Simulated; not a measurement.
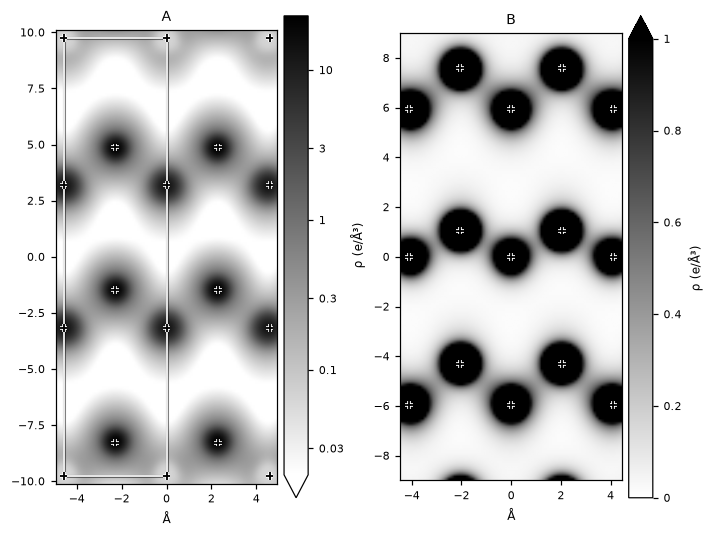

The valence charge density (pseudo) of 2 systems, each on a plane through atoms (crosses mark nuclei in the plane).

Level of theory: DFT, PBE, plane waves, PAW.

System 1: In3As2N, the (100) plane of the conventional cell. Space group I-4m2; started from the ordered alloy on zincblende lattice prototype, which need not be the ambient phase.

```xyz
12
Lattice="4.1100 0.0000 0.0000 0.0000 4.1100 0.0000 0.0000 0.0000 17.2910" Properties=species:S:1:pos:R:3 pbc="T T T"
N     0.0000    0.0000    0.0000
N     2.0550    2.0550    8.6455
In    0.0000    2.0550    1.0542
In    2.0550    0.0000    9.6997
As    2.0550    2.0550    2.6926
As    0.0000    0.0000   11.3381
In    2.0550    0.0000    4.3228
In    0.0000    2.0550   12.9683
As    0.0000    0.0000    5.9530
As    2.0550    2.0550   14.5985
In    0.0000    2.0550    7.5913
In    2.0550    0.0000   16.2368
```

System 2: AlIn2Sb3, the (010) plane of the conventional cell. Space group I-4m2; started from the ordered alloy on zincblende lattice prototype, which need not be the ambient phase.

```xyz
12
Lattice="4.5891 0.0000 0.0000 0.0000 4.5891 0.0000 0.0000 0.0000 19.5070" Properties=species:S:1:pos:R:3 pbc="T T T"
Al    0.0000    0.0000    0.0000
Al    2.2946    2.2946    9.7535
Sb    2.2946    0.0000    8.2751
Sb    0.0000    2.2946   18.0286
In    0.0000    0.0000    6.5684
In    2.2946    2.2946   16.3219
Sb    0.0000    2.2946    4.8768
Sb    2.2946    0.0000   14.6303
In    2.2946    2.2946    3.1851
In    0.0000    0.0000   12.9386
Sb    2.2946    0.0000    1.4784
Sb    0.0000    2.2946   11.2319
```

**Which map belongs to which system?**

Panel A is system 2, AlIn2Sb3: the plane holds Al, Sb and In. Al–Sb (2.73 Å): ρ is about 0.38 e/Å³ halfway. Panel B is system 1, In3As2N: the plane holds N, In and As. In–N (2.31 Å): ρ at the midpoint is about 0.44 e/Å³.

Timing: of two timed runs behind this (PBE relaxation; inputs of 6 atoms), the shorter took 77 s of wall time and the longer 1.7 min, on 4 threads of Arm Neoverse V1 or Arm Neoverse V2. Launch command: `dft run input.yaml --threads 4 --pin off --max-ram 6451MiB --backend cpu --events-out ev --progress --plain --runs-dir out`. The hosts were shared with other jobs. The program was a development build.
